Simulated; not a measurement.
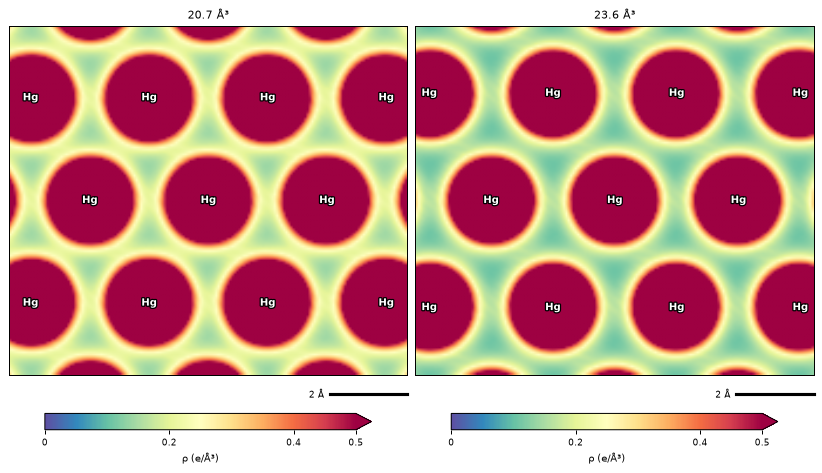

Hg. The valence pseudo-density of cells scaled evenly to different volumes (given per atom above each panel), on the (001) plane of each (indices in the axes of the cell below), at one length scale and on one colour scale.

A generated structure, not necessarily the stable one.

Theory: DFT, PBEsol, plane waves (420 eV) with PAW, scalar-relativistic.

In a PAW calculation such maps are meaningful between the atoms, not at the nuclei.

The largest cell:

```
Hg
1.0
     3.19033    0.00000    0.00000
    -1.59516    2.76290    0.00000
     0.00000    0.00000    5.34848
Hg
2
Cartesian
  0.0000 1.8419 1.3371
  1.5952 0.9210 4.0114
```

| volume (Å³/atom) | Hg–Hg contact in the plane (Å) | ρ at its midpoint (e/Å³) | 
| --- | --- | --- |
| 20.74 | 3.057 | 0.206 | 
| 22.63 | 3.147 | ? | 
| 23.57 | 3.190 | 0.163 | 

Estimate the missing row, and compare with the calculation.

Over the known rows ln ρ falls by 1.76 per Å of Hg–Hg distance (the line through the two), which gives 0.176 e/Å³ at 3.147 Å; the calculation gives 0.176 e/Å³.

Run times: 3 timed runs behind this (inputs of 2 atoms) took 6 to 7.3 s of wall time each, on 2 threads (processor not recorded). The program was a development build.
